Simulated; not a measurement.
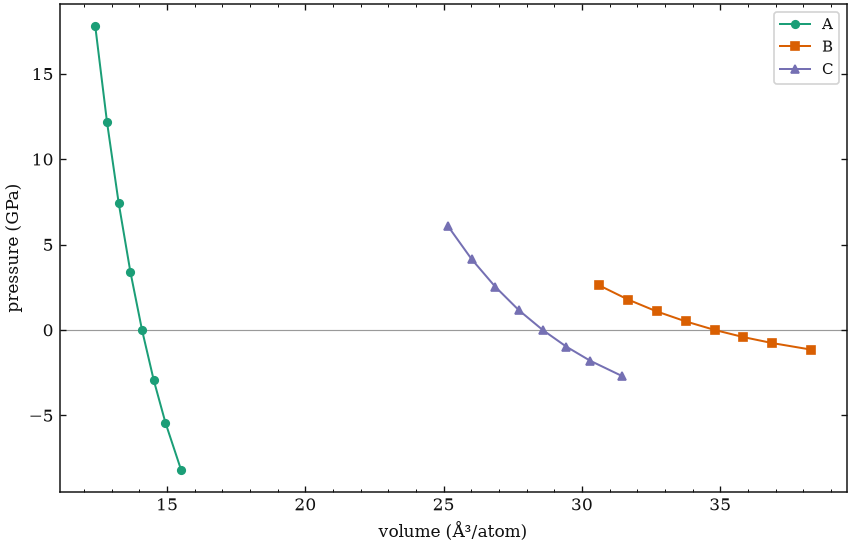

Plotted: pressure against volume, with one curve for each compound, for CaO, NaI and YbAg (all in space group Fm-3m (No. 225)). The labels are replaced by letters.

How it was computed, with an electronic-structure code: third-order Birch-Murnaghan fit to density functional energies at scaled volumes of the given relaxed cell, shape and atoms relaxed at each volume (as far as symmetry leaves them free); energies count from the fitted minimum; plane waves with PAW datasets, Γ-centred k mesh. Level: PBE, no spin polarisation.

| setting | value |
| --- | --- |
| wave cutoff | 420 eV |
| occupations | Gaussian |

Which letter stands for which compound?

A: CaO; B: NaI; C: YbAg.

Limits of the calculation: f shell without U (YbAg).

Timing: 24 of the runs behind this (inputs of 2 atoms) took 0.78 to 32 s of wall time each (median 1.3 s), on one thread of Arm Neoverse V1 or Arm Neoverse V2. The hosts were shared, and the program was a development build.
